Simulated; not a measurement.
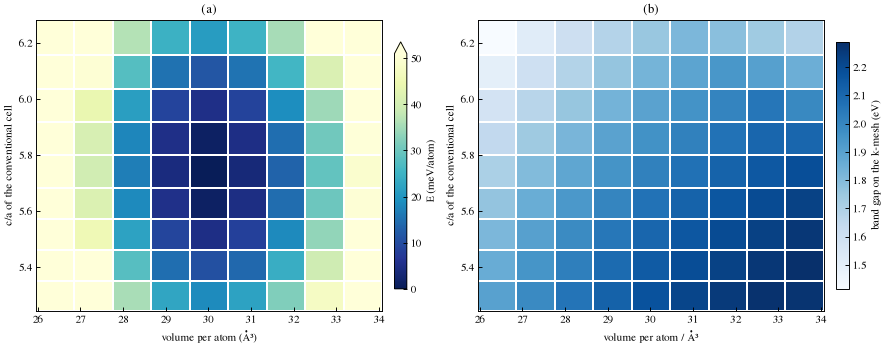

RbLuSe₂ (R-3m, No. 166; 4 atoms in the cell). 
- The energy is mapped over volume and the cell's shape.
- First axis: volume per atom. Second axis: c/a of the conventional cell.
- Nothing is relaxed (fractional coordinates fixed).
- The scan uses a 9 × 9 grid.
- Points are written as (first, second).
- All energies are given in meV/atom relative to the lowest grid point.
- These are results of DFT PBE, scalar-relativistic, plane waves, PAW, not measurements. Settings: cutoff 420 eV, k-mesh 9×9×9, gaussian smearing 0.05 eV, no spin polarisation.

Panel (a) is the energy and panel (b) the computed band gap on the k-mesh on the same grid.

The picture shows one coloured cell a grid point, one colour for all values above the top of the scale.

### How does the band gap on the k-mesh vary over the map, and what is it at the lowest grid point?

It runs from 1.42 eV at (26.41 Å³, 6.219) to 2.29 eV at (33.62 Å³, 5.405). At the lowest grid point, (30.01 Å³, 5.740), it is 2.02 eV.

```
c/a of the conventional cell ↓, volume per atom →  26.41  27.31  28.21  29.11  30.01  30.91  31.81  32.72  33.62
                                            6.219   1.42   1.52   1.60   1.68   1.75   1.82   1.78   1.74   1.69
                                            6.096   1.50   1.60   1.69   1.76   1.83   1.89   1.94   1.91   1.85
                                            5.975   1.58   1.67   1.76   1.83   1.90   1.96   2.01   2.05   1.99
                                            5.856   1.65   1.74   1.82   1.90   1.96   2.02   2.06   2.11   2.11
                                            5.740   1.71   1.80   1.88   1.95   2.02   2.07   2.12   2.15   2.19
                                            5.626   1.76   1.86   1.94   2.00   2.06   2.12   2.16   2.20   2.23
                                            5.514   1.82   1.91   1.98   2.05   2.11   2.16   2.20   2.23   2.26
                                            5.405   1.86   1.95   2.02   2.09   2.14   2.19   2.23   2.26   2.29
                                            5.298   1.90   1.99   2.06   2.12   2.17   2.22   2.25   2.28   2.27
```

Time and hardware: the run behind this (4 atoms in its input) took 9.7 min on 4 threads of Intel Xeon Platinum 8259CL (Skylake/Cascade Lake). Launch command: `dft run input.yaml --threads 4 --pin off --max-ram 10240MiB --backend cpu --events-out ev --progress --plain --runs-dir out`. The host was shared, so the time is rough. The program was a development build.
